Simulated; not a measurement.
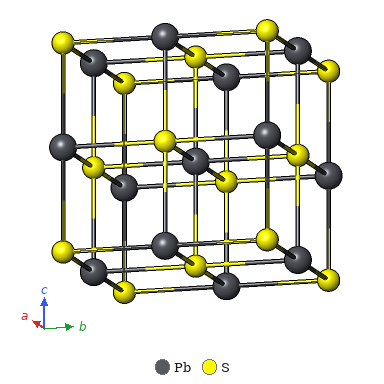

Ball-and-stick drawing of the structure, looking from a general direction. One conventional unit cell is framed, with atoms on its boundary repeated.

The box has a = 6.009 Å, b = 6.009 Å, c = 6.009 Å, α = 90.00°, β = 90.00°, γ = 90.00°.

Find the formula by counting the atoms in the cell.

Answer. PbS. The cell holds 4 Pb, 4 S, counting shared atoms by their share.

Lattice type?

Answer. Face-centred cubic.

Space group?

Answer. Fm-3m (No. 225), with Pb on 4b and S on 4a.

Which prototype does it follow?

Answer. Rock salt (NaCl type).

Give the coordination environment of Pb.

Answer. Each Pb has six S in an octahedral arrangement at about 3.0 Å.

Is the bonded network molecular, chain-like, layered or three-dimensional?

Answer. The bonds build a three-dimensional framework.

The initial geometry was a structure type known for this compound. The cell was then set to another volume. It went into a calculation with the program.

Timing: the PBE single point behind this (2 atoms in its input) took 1.6 s (wall time) on 8 threads of AMD EPYC (Zen 3), with a peak memory of 0.4 GiB. The host was shared, and the program was a development build.
